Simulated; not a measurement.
# WS₂: what the fields show

```
W S
1.0
    -3.19257    0.00000   -0.04194
     0.07473    0.00000   -5.68272
     0.00000  -11.91388    0.00000
W S
4 8
Direct
  0.00011 0.30485 0.47041
  0.99989 0.69515 0.97041
  0.49988 0.09725 0.96026
  0.50012 0.90275 0.46026
  0.00012 0.01750 0.32153
  0.99988 0.98250 0.82153
  0.49988 0.47720 0.85315
  0.50012 0.52280 0.35315
  0.49990 0.80828 0.10927
  0.50010 0.19172 0.60927
  0.00011 0.68340 0.57738
  0.99989 0.31660 0.07738
```

Space group Pmc2₁.

Method: DFT PBE+D3(BJ), scalar-relativistic, plane waves, PAW.

The density is the valence pseudo-density of a PAW calculation; it isn't the true density close to the nuclei.

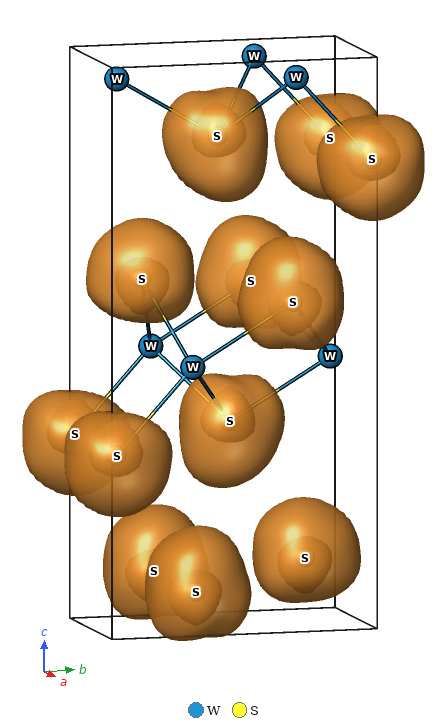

Figure 1. Isosurface of the ELF at 0.7 (orange), seen slightly off an axis. Only the valence region is drawn (cores and ρ < 0.01 e/Å³ removed). Sticks mark near contacts.

What do the ELF domains correspond to?

At this value the surface marks out eight regions wrapped around S (the valence shell of each), counted in one cell of 12 atoms. Any copies at cell faces, edges or corners count once. Profiles from the grid: W–S (2.39 Å): the ELF peaks at about 0.80 in the valence shell of S, 0.8 Å from its nucleus, and is about 0.40 at the midpoint. W–W (2.79 Å): the ELF is about 0.50 at the midpoint.

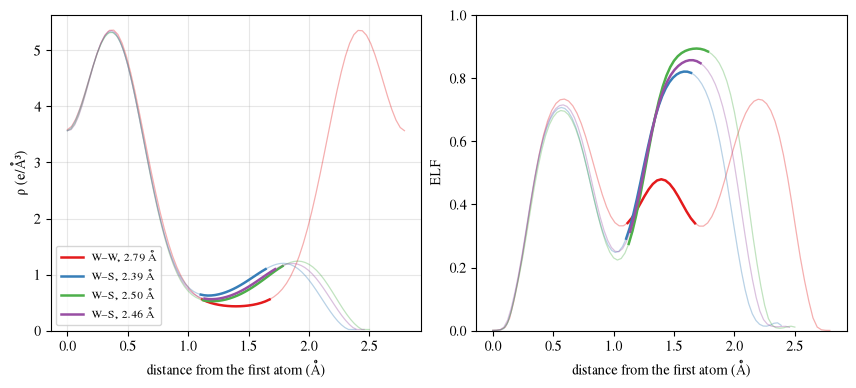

Figure 2. Valence pseudo-density and electron localisation function along straight lines between neighbouring atoms. Thin, pale parts lie inside the atomic spheres.

What can be read from the curves?

W–W (2.79 Å): ρ at the midpoint is about 0.43 e/Å³; the ELF is about 0.50 at the midpoint.
W–S (2.39 Å): ρ at the midpoint is about 0.63 e/Å³; the ELF peaks at about 0.80 in the valence shell of S, 0.8 Å from its nucleus, and is about 0.40 at the midpoint.
W–S (2.50 Å): ρ is about 0.53 e/Å³ halfway; the ELF peaks at about 0.90 in the valence shell of S, 0.8 Å from its nucleus, and is about 0.50 at the midpoint.
W–S (2.46 Å): the density is about 0.56 e/Å³ at the midpoint; the ELF peaks at about 0.85 in the valence shell of S, 0.8 Å from its nucleus, and is about 0.45 at the midpoint.

Does the calculation make it a metal, or give it a gap?

It has no gap at the Fermi level in this calculation; for some compounds with open d or f shells that is a failure of the functional, or of the magnetic order tried, and not a property.

Run time: the PBE+D3(BJ) cell relaxation behind this (12 atoms in its input) took 2.5 min of wall time on 8 threads of Arm Neoverse V1, with a peak memory of 1.6 GiB. The command was `dft run input.yaml --threads 8 --pin off --max-ram 22528MiB --backend cpu --events-out ev --progress --plain --runs-dir out`. The host was shared, so the time is rough. The program was a development build.
